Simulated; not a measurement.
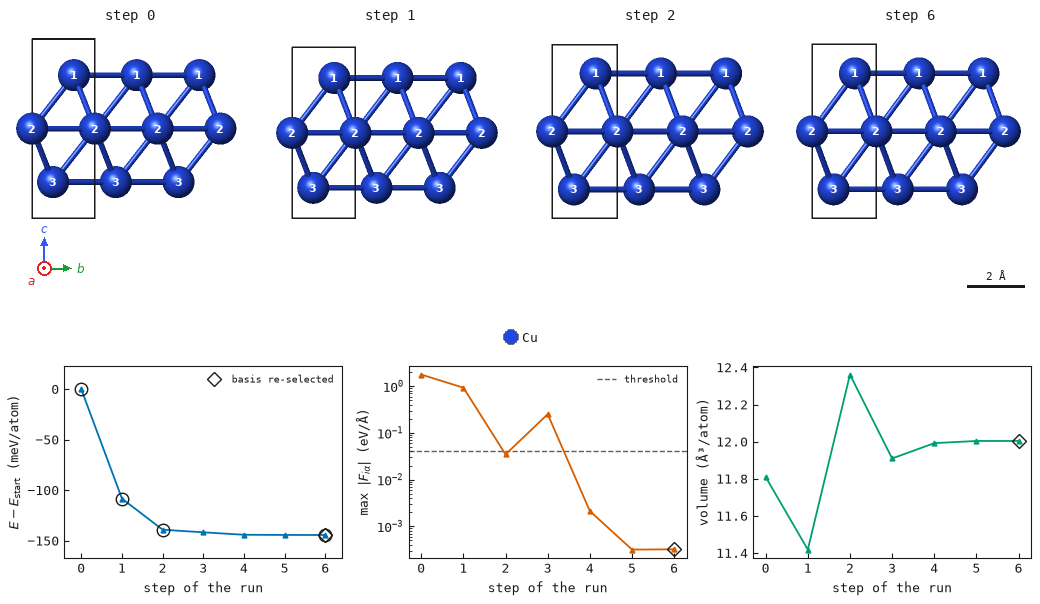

Frames of a relaxation of solid Cu (a generated structure, set up in P-3m1) (coarse preliminary run), marked on the history of the run. Style: ball-and-stick. Shown: the cell of the calculation, repeated 1 × 3 × 1 with one cell outlined, along the a axis.

These are results of DFT PBE, scalar-relativistic, plane waves, PAW, not measurements. (plane-wave cutoff 420 eV; k-point mesh 6 × 6 × 4; occupations gaussian; smearing width 0.1 eV; no spin polarisation; cell and atoms relaxed; force threshold 0.04 eV/Å; at most 70 steps)

> Describe the path.

Over 5 accepted moves (6 points after the start) the energy falls by 144 meV per atom. The largest force component goes from 1.8 to 0.00032 eV/Å. Pressure: 10.73 GPa at the start and −0.08 GPa at the end. At 1 point the geometry stayed and the basis and grid were re-selected for the new cell (energy shift of 0.1 meV per atom at most each time). The largest moves relative to the cell, 0.21 Å, are those of Cu1 and Cu3. Cu3 goes along −c. The drawn cell changes as follows: a = b 2.547 → 2.607 Å (+2.4 %), c 6.306 → 6.116 Å (−3.0 %); the volume changes by +1.6 %. Among the contacts that change: Cu1–Cu3 2.939 → 2.534 Å, Cu1–Cu2 2.387 → 2.534 Å, Cu1–Cu1 2.547 → 2.607 Å. The space group (tolerance 0.01 Å) goes from P-3m1 (No. 164) to R-3m (No. 166). The run took 35 s on 1 thread of Intel(R) Xeon(R) Processor @ 2.50GHz (Skylake/Cascade Lake), on a shared host, peak memory 0.34 GiB. From step 0 to 1: Cu atoms move most (0.14 Å), volume −3.3 %, energy −108 meV per atom. From step 1 to 2: Cu atoms move most (0.08 Å), volume +8.3 %, energy −30.8 meV per atom. From step 2 to 6: volume −2.9 %, energy −5.2 meV per atom.

Limits of the set-up: the k-point mesh is coarse for a cell with partly filled bands.
